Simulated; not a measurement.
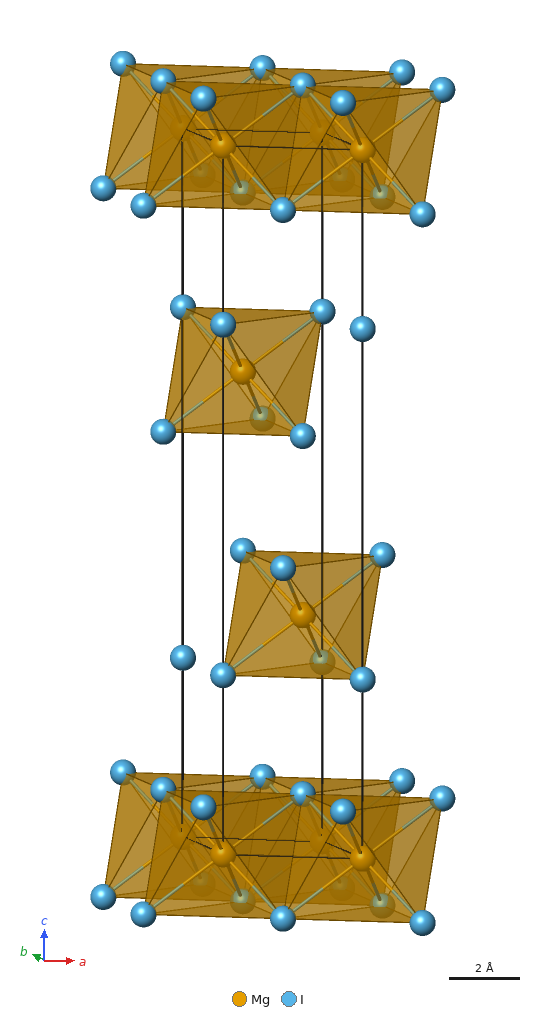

Shown here is a polyhedral view of the crystal, taken slightly off an axis. The lines enclose the conventional unit cell; boundary atoms appear with their images. Some atoms of the next cells are drawn as well.

MgI2, cadmium chloride (CdCl₂) type, space group R-3m (No. 166), a = 4.157 Å, b = 4.157 Å, c = 20.677 Å, α = 90.00°, β = 90.00°, γ = 120.00°. The structure comes from a structure type filled with these elements by a generator (whether the compound takes this form wasn't checked). Earlier steps of the study may have refined or changed the cell and positions. An electronic-structure calculation with the program was run on it.

This one geometry was computed with an electronic-structure code (DFT, plane waves, PAW) at four levels of theory: PBE, PBE with spin-orbit coupling, LDA and r2SCAN.

Q: Which level gives the highest pressure at this volume, and what does that say about its equilibrium volume?

A: Highest: PBE (1.1 GPa) and PBE with spin-orbit coupling (1.2 GPa), which points to the largest equilibrium volume. Lowest, with the smallest volume: LDA (-1.5 GPa). Levels within 0.5 GPa of each other can't be told apart.

Q: How does the band gap change with the level of theory?

A: PBE with spin-orbit coupling: a gap of 2.93 eV, indirect; LDA: a gap of 3.09 eV, indirect; PBE: a gap of 3.27 eV, indirect; r2SCAN: a gap of 3.85 eV, indirect.

Q: Collect the results in a table.

A:
| level | cutoff (eV) | k-mesh of the run's cell | gap (eV) | pressure (GPa) |
| --- | --- | --- | --- | --- |
| PBE | 420 | 8×8×8 | 3.27 | 1.1 |
| PBE with spin-orbit coupling | 420 | 8×8×8 | 2.93 | 1.2 |
| LDA | 420 | 8×8×8 | 3.09 | -1.5 |
| r2SCAN | 500 | 8×8×8 | 3.85 | 0.6 |

Gaps are taken on the k-mesh, the band path or extra points of each run.

Cost: 4 timed runs behind this (inputs of 3 atoms) needed 4.6 to 32 s of wall time each, on 2 threads of Arm Neoverse V2. Among them: LDA single point, 4.6 s; PBE band structure, 5.3 s; r2SCAN single point, 12 s. Launch command: `dft run input.yaml --threads 2 --pin off --max-ram 2211MiB --backend cpu --events-out ev --progress --plain --runs-dir out`. Each time covers all that its run computed. The hosts were shared, so the times are rough. The program was a development build.
